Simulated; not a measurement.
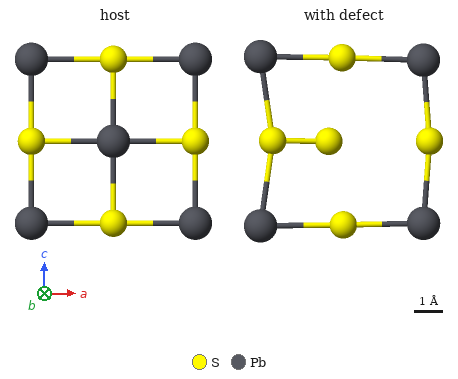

Left: perfect PbS. Right: the same region with one point defect, after relaxing the atoms in a supercell of 64 sites. The picture is a ball-and-stick view of the atoms within 4.6 Å of one point, in a slice 5.0 Å thick across the line of sight, seen along the b axis.

All numbers below come from DFT, PBEsol, PAW, plane waves. (plane-wave cutoff 420 eV; k-point mesh 1 × 1 × 1; mesh shifted by (0.25, 0.25, 0.25); no spin polarisation) Fermi-Dirac smearing of 0.01 eV. A uniform background neutralises the charged cell. The axes drawn are those of the host's conventional cell.

Question: What kind of defect was made?

Answer: A lead atom is replaced by sulfur.

The charge state of the cell is +2.

Question: How does the lattice respond?

Answer: In the host the Pb atom has 6 S at 2.95 Å; the S atom ends with 2 S at 2.05 Å. Of the host's atoms, a sulfur atom moves furthest from its site, by 0.47 Å. The S atom itself moves about 0.69 Å from where it was put, the exact value depending on how a shift of the host is counted.

Limits of the set-up: the cell is charged, on a uniform background, and energies carry no finite-size correction.

Cost: the PBEsol relaxation behind this (64 atoms in its input) took 10 s on one NVIDIA GB200 GPU, with 8 threads of Arm Neoverse V2. Launch command: `dft run in.yaml --threads 8 --pin off --max-ram 118750MiB --runs-dir r --events-out ev --progress --plain --backend cuda --devices 0, --max-vram 170GiB`. The machine was shared, so the time is rough. The program was a development build.
